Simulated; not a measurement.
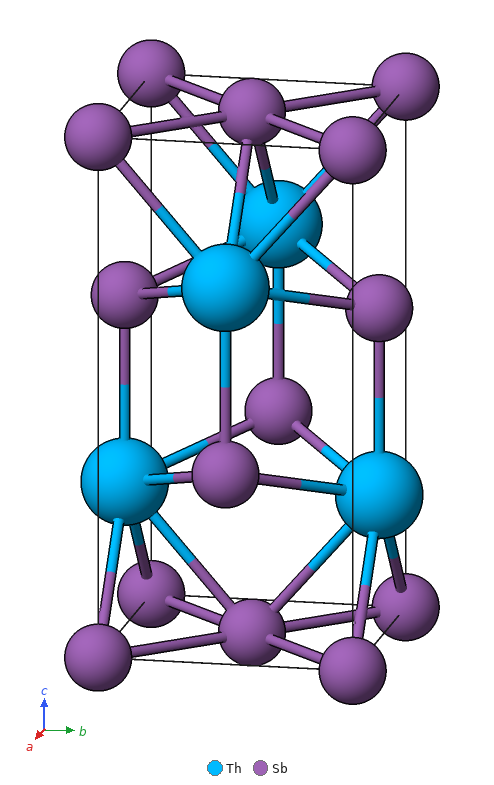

The figure gives a ball-and-stick picture of the atoms, viewed slightly off an axis. Thin lines show the conventional unit cell, with boundary atoms drawn in all their periodic places.

ThSb2, space group P4/nmm (No. 129), a = 4.423 Å, b = 4.423 Å, c = 9.150 Å, α = 90.00°, β = 90.00°, γ = 90.00°. The starting point was a structure type known for this compound. Earlier steps of the study, as a rule a relaxation of our own, may have changed the cell and positions, so they can lie some per cent off the listed ones. The program was used for an electronic-structure calculation on it.

This one geometry was computed with an electronic-structure code (DFT, plane waves, PAW) at five levels of theory: PBE with spin-orbit coupling, PBE, PBEsol, r2SCAN and LDA.

Which level gives the highest pressure at this volume, and what does that say about its equilibrium volume?

Answer. Highest: PBE with spin-orbit coupling (-0.1 GPa), PBE (0.0 GPa) and r2SCAN (0.0 GPa), which points to the largest equilibrium volume. Lowest, with the smallest volume: LDA (-4.5 GPa). Levels within 0.5 GPa of each other can't be told apart.

How does the band gap change with the level of theory?

Answer. All levels give a metal.

Collect the results in a table.

Answer.
| level | cutoff (eV) | k-mesh of the run's cell | gap (eV) | pressure (GPa) |
| --- | --- | --- | --- | --- |
| PBE with spin-orbit coupling | 420 | 6×6×4 | metal | -0.1 |
| PBE | 420 | 6×6×4 | metal | 0.0 |
| PBEsol | 420 | 6×6×4 | metal | -3.1 |
| r2SCAN | 500 | 6×6×4 | metal | 0.0 |
| LDA | 420 | 6×6×4 | metal | -4.5 |

Gaps are taken on the k-mesh, the band path or extra points of each run.

Wall time of the runs with 6 atoms in the input: LDA single point, 6.5 s; PBEsol single point, 6.6 s; r2SCAN single point, 15 s; PBE single point, 34 s; PBE single point with spin-orbit coupling, 65 s. They ran on 4 threads of Arm Neoverse V1. Launch command: `dft run input.yaml --threads 4 --pin off --max-ram 8192MiB --backend cpu --events-out ev --progress --plain --runs-dir out`. The times give a sense of scale, and aren't a controlled comparison. The hosts were shared with other jobs. The program was a development build.
